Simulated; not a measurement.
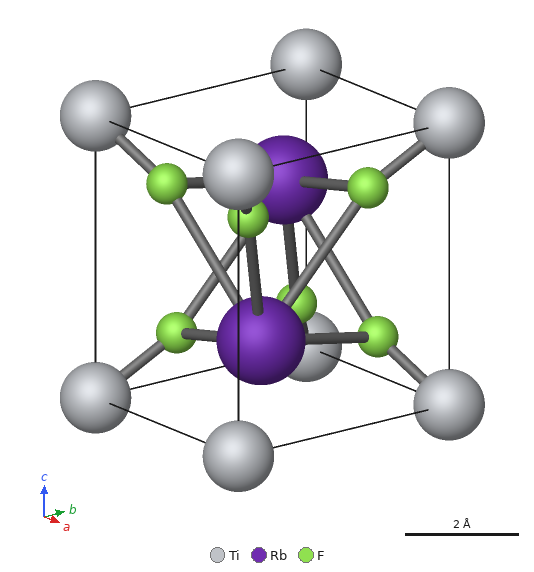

Shown here is a ball-and-stick view of the crystal, taken slightly off an axis. One conventional unit cell is outlined, and atoms on its boundary appear in each equivalent place. Cell: a = 6.33 Å, b = 6.33 Å, c = 5.10 Å, α = 90.00°, β = 90.00°, γ = 120.00°.

The structure comes from a generated cell, made by putting these elements into a known structure type (the compound may or may not exist in this form). The atoms were relaxed in a fixed cell with the program, DFT, PAW plane waves, PBE.

> Summary of the structure:

Formula: Rb2TiF6. It takes space group P-3m1 (No. 164) on a primitive hexagonal lattice. It has 9 atoms to the cell (2 Rb, 1 Ti, 6 F). The Ti atoms are each bonded to six F in an octahedral arrangement at about 1.9 Å. Rb bonds to twelve F in a distorted anticuboctahedral arrangement at about 3.2 to 3.3 Å. About every F there are four Rb and one Ti in a distorted square pyramidal arrangement (about 3.2 to 3.3 Å to Rb, 1.9 Å to Ti). With all bonds counted the structure is a three-dimensional framework. Leaving out the bonds to Rb, what remains is separate TiF6 groups.

Method: DFT, PAW plane waves, PBE; a plane-wave cutoff of 420 eV, a 6×6×4 sampling of the Brillouin zone, Methfessel-Paxton smearing of 0.14 eV, no spin polarisation.

> Is it conducting or gapped at this level?

An insulator at this level, with a gap of 4.88 eV on the k-mesh.

> List the Bader charges.

Rb +0.93 e; Ti +2.44 e; F -0.72 e.

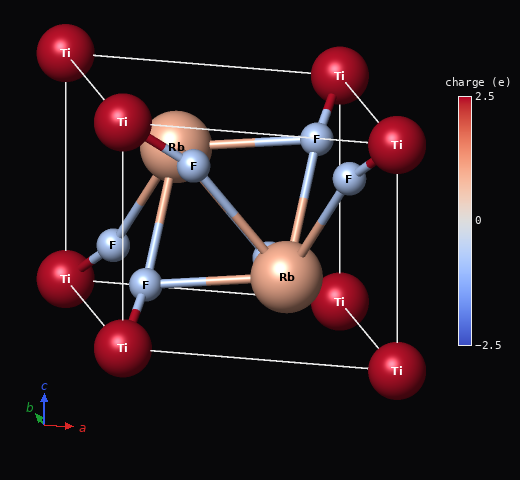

The atoms coloured by those charges. The run's cell of 9 atoms is drawn.

> Is the structure in equilibrium?

No. The largest force is 0.01 eV/Å. The pressure is -1.8 GPa, so the cell would contract.

The run behind this (9 atoms in its input) took 42 s (wall time) on 2 threads of Arm Neoverse V2, with a peak memory of 0.53 GiB. Launch command: `dft run input.yaml --threads 2 --pin off --max-ram 2560MiB --backend cpu --events-out ev --progress --plain --runs-dir out`. The host was shared, and the program was a development build.
